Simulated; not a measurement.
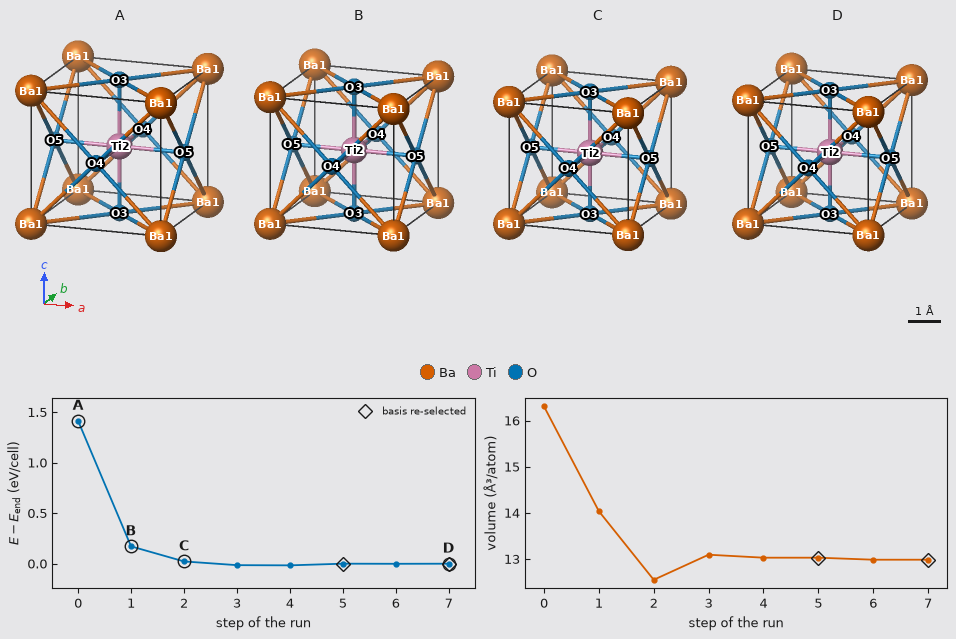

Frames of a relaxation of crystalline BaTiO3 (built on the cubic perovskite type), marked on the history of the run. The picture is a ball-and-stick view of the cell of the calculation, seen slightly off an axis.

Computed with DFT, PBE, plane waves, PAW. Set-up: plane-wave cutoff 420 eV; k-point mesh 6 × 6 × 6; occupations fermi dirac; smearing width 0.02 eV; no spin polarisation; cell and atoms relaxed; force threshold 0.005 eV/Å.

Q: Describe the path.

A: The energy falls by 1.414 eV per cell of the calculation in 5 accepted moves (7 points after the start). All forces vanish by symmetry, so only the cell relaxes. The pressure goes from −22.08 to −0.01 GPa. The SCF was repeated twice at an unchanged geometry on a basis and grid sized afresh for the cell, which shifted the energy by 16.5 meV per cell of the calculation at most. No atom moves by more than 0.005 Å relative to the cell. The drawn cell changes as follows: a = b = c 4.336 → 4.019 Å (−7.3 %); the volume changes by −20.4 %. Among the contacts that change: Ba1–Ti2 3.755 → 3.481 Å, Ba1–O3 3.066 → 2.842 Å, Ti2–O3 2.168 → 2.010 Å. The space group stays Pm-3m (No. 221). Cost: 9.2 s on 2 threads of AMD EPYC 7R13 Processor (Zen 3), on a shared host, peak memory 0.54 GiB. Energy changes below include the shifts from bases selected anew. From step 0 to 1: volume −13.9 %, energy −1.243 eV per cell of the calculation. From step 1 to 2: volume −10.6 %, energy −0.149 eV per cell of the calculation. From step 2 to 7: volume +3.5 %, energy −22.6 meV per cell of the calculation.

```json
{"step": "0", "E − E(0), meV/atom": "0.00", "pressure, GPa": "-22.08", "volume, Å³/atom": "16.308", "note": ""}
{"step": "1", "E − E(0), meV/atom": "-248.51", "pressure, GPa": "-10.17", "volume, Å³/atom": "14.037", "note": ""}
{"step": "2", "E − E(0), meV/atom": "-278.33", "pressure, GPa": "6.56", "volume, Å³/atom": "12.551", "note": ""}
{"step": "3", "E − E(0), meV/atom": "-285.73", "pressure, GPa": "-0.79", "volume, Å³/atom": "13.094", "note": ""}
{"step": "4", "E − E(0), meV/atom": "-286.11", "pressure, GPa": "-0.01", "volume, Å³/atom": "13.030", "note": ""}
{"step": "5", "E − E(0), meV/atom": "-282.81", "pressure, GPa": "-0.55", "volume, Å³/atom": "13.030", "note": "same geometry, new basis"}
{"step": "6", "E − E(0), meV/atom": "-283.03", "pressure, GPa": "0.01", "volume, Å³/atom": "12.986", "note": ""}
{"step": "7", "E − E(0), meV/atom": "-282.84", "pressure, GPa": "-0.01", "volume, Å³/atom": "12.986", "note": "same geometry, new basis"}
```
